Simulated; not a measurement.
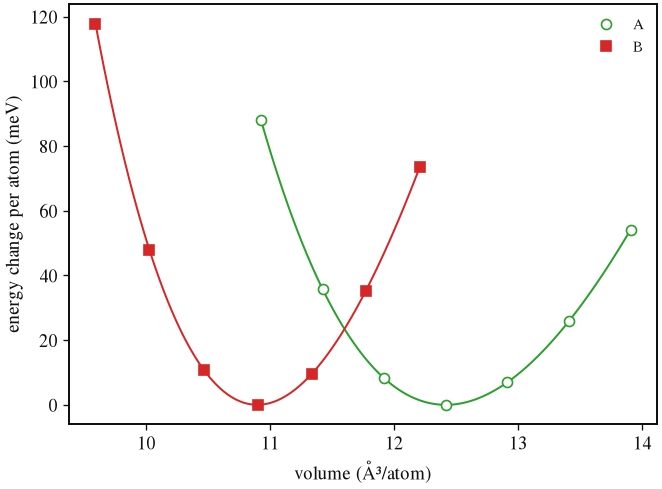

The figure compares two calculations of the energy against volume, each curve from its own zero. The first is for Cu, space group P6_3/mmc (No. 194).

The cell holds 2 atoms.

Method: plane-wave DFT, scalar-relativistic PAW made under PBE with cores redone for the functional, no dispersion; the given relaxed cell is scaled uniformly, energy at zero smearing counts from the unscaled cell, pressure at the given Fermi-Dirac smearing is positive in compression. Level: LDA, no spin polarisation.

- wave cutoff: 420 eV
- smearing width: 0.1 eV
- k mesh: 16×16×9

In the second, the level changes from LDA to RPBE, each curve being scaled from that level's own relaxed cell. The second calculation uses k mesh 16×16×8.

**Which of A and B is the second calculation, and what did the change do?**

A. The equilibrium volume rises from 10.90 to 12.42 Å³/atom (+14 %) and the bulk modulus falls from 187 to 122 GPa (−35 %). As usual, the local density approximation binds more tightly than this gradient-corrected functional.

V0 and the bulk modulus come from third-order Birch–Murnaghan fits.

Run times: 14 timed runs behind this (inputs of 2 atoms) took 1.7 to 3.2 s of wall time each (median 2.3 s), on 2 threads of Arm Neoverse V1 (where recorded). Some hosts were shared, so the times are rough. The program was a development build.
